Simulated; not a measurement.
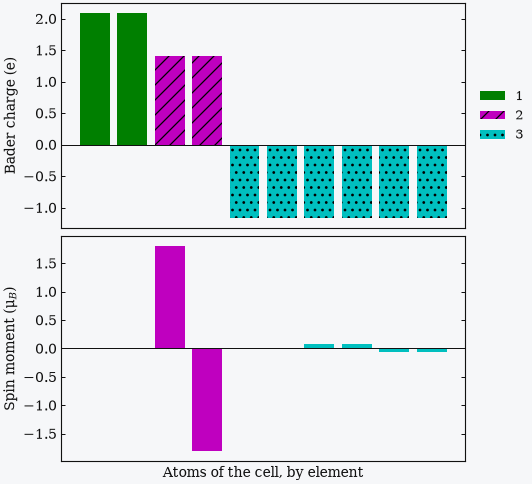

Bader charges of the atoms (positive: electrons lost), with their spin moments below.

Structure: LaNiO3, space group Pm-3m (No. 221), 10 atoms in the cell, a structure borrowed from another compound.

Method: DFT with LDA, PAW plane waves, Ueff = 6.53 eV on Ni d, spin-polarised, 5×5×5 k mesh.

Q: Which number is which element?

A: 1 is La; 2 is Ni; 3 is O. The Bader charges are La +2.08 e, Ni +1.41 e and O −1.16 e.

This magnetic state lies 156 meV an atom above the lowest one found. The structure was built from a prototype or by substitution, so it need not be a known phase. The atoms aren't at rest in this cell (largest force 0.3 eV/Å), so the relaxed material can differ.

Run time: the run behind this (10 atoms in its input) needed 66 s of wall time on 2 threads (processor not recorded). The program was a development build.
